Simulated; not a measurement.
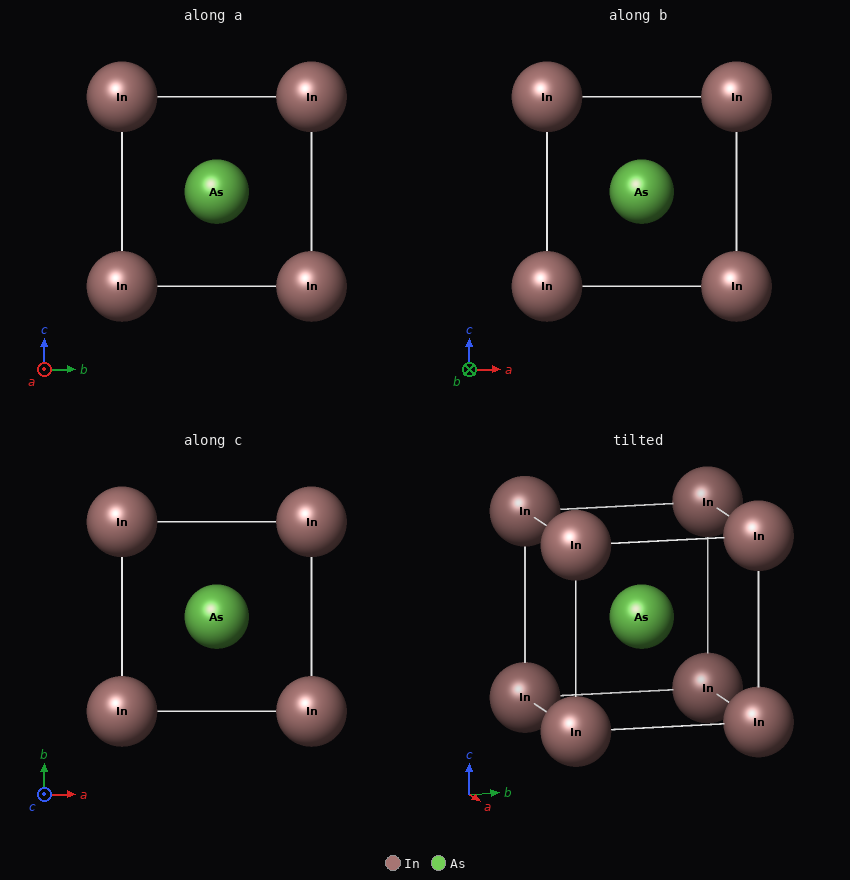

Shown here is a spheres-only view of the crystal, taken along the a axis, along the b axis, along the c axis and slightly off an axis. The edges of the conventional unit cell are marked.

Lattice parameters: a = 3.537 Å, b = 3.537 Å, c = 3.537 Å, α = 90.00°, β = 90.00°, γ = 90.00°. Put a along x and b in the xy plane.

### Put the structure into a POSCAR file.

```
In As
1.0
     3.537    0.000    0.000
     0.000    3.537    0.000
     0.000    0.000    3.537
In As
1 1
Direct
  0.0000 0.0000 0.0000
  0.5000 0.5000 0.5000
```

The structure comes from a structure type filled with these elements by a generator (whether the compound takes this form wasn't checked). Earlier steps of the study may have refined or changed the cell and positions. The program was used for an electronic-structure calculation on it.

The PBEsol single point behind this (2 atoms in its input) needed 0.9 s of wall time on 4 threads (processor not recorded). The program was a development build.
